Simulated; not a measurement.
Read the following structure.

```
Sc Te
1.0
     4.15652    0.00000    0.00000
    -2.07826    3.59965    0.00000
     0.00000    0.00000    6.89638
Sc Te
2 2
Cartesian
  0.0000 0.0000 0.0000
  0.0000 0.0000 3.4482
  0.0000 2.3998 1.7241
  2.0783 1.1999 5.1723
```

What does this file describe?

Answer. Chemical formula ScTe. The lattice is primitive hexagonal and the space group P6_3/mmc (No. 194). Type of structure: nickel arsenide (NiAs) type. The cell has 4 atoms, namely 2 Sc, 2 Te. The Sc atoms are each bonded to six Te in an octahedral arrangement at 2.95 Å. Each Te atom is coordinated by six Sc in a distorted trigonal prismatic arrangement at 2.95 Å. The bonds build a three-dimensional framework.

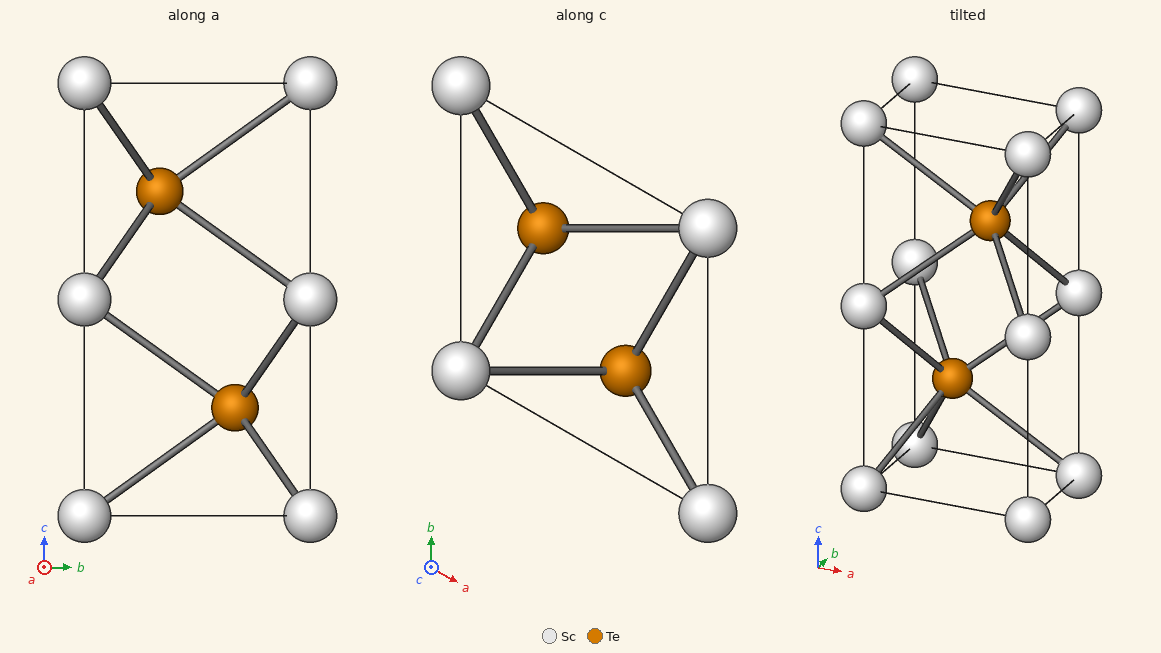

Crystal structure, ball-and-stick style, seen along the a axis, along the c axis and slightly off an axis. The lines enclose the conventional unit cell; boundary atoms appear with their images. Colours: scandium white, tellurium orange.

Provenance: a structure type known for this compound. Earlier steps of the study may have refined or changed the cell and positions. A calculation with the program used it as input.

At this level of theory the cell isn't at rest (stretched, at -5 GPa), so its distances can differ from those at equilibrium, the more so the softer the solid.

Run time: the LDA single point behind this (4 atoms in its input) took 5.5 s of wall time on 2 threads of Arm Neoverse V2, with a peak memory of 0.44 GiB. Command: `dft run input.yaml --threads 2 --pin off --max-ram 2662MiB --backend cpu --events-out ev --progress --plain --runs-dir out`. The host was shared, so the time is rough. The program was a development build.
